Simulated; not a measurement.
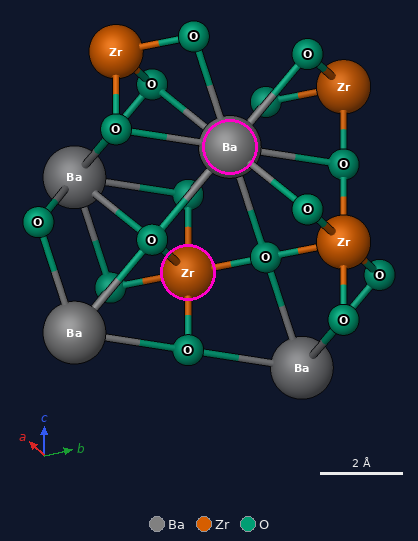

Perfect BaZrO3. A ball-and-stick model of the atoms within 5.4 Å of one point, in a slice 5.0 Å thick across the line of sight, seen from a free direction.

Theory: DFT, PBEsol, PAW, plane waves. (plane-wave cutoff 420 eV; k-point mesh 1 × 1 × 1; mesh shifted by (0.25, 0.25, 0.25); no spin polarisation) Fermi-Dirac smearing of 0.01 eV. The axes drawn are those of the host's conventional cell.

A barium atom is replaced by titanium and a zirconium atom is replaced by barium, the two sites 3.6 Å apart at the ringed places, in charge state 0. The supercell has 40 sites, and the atoms are relaxed at the host's cell.

Predict the relaxed surroundings of the defect.

Answer. In the host the Ba atom has 12 O at 2.96 Å; the Ti atom ends with 5 O at 1.80 to 1.98 Å. In the host the Zr atom has 6 O at 2.09 Å; the Ba atom ends with 6 O at 2.34 to 2.62 Å. Of the host's atoms, an oxygen atom moves furthest from its site, by 1.54 Å. The Ti atom itself moves 1.20 Å from where it was put. The Ba atom itself moves 0.40 Å from where it was put.

The relaxed defect, seen from the same direction:

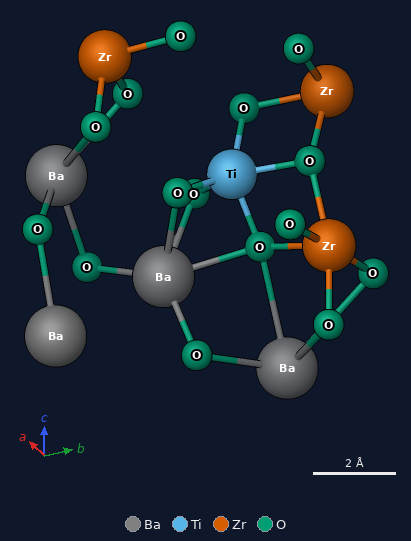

Limits of the set-up: the periodic images lie only 8.4 Å apart, so the values are limited by the cell's size.

The PBEsol relaxation behind this (40 atoms in its input) took 32 s of wall time on 8 threads of AMD EPYC 9R45. Launch command: `dft run in.yaml --threads 8 --pin off --max-ram 13300MiB --runs-dir r --events-out ev --progress --plain`. The machine was shared, and the program was a development build.
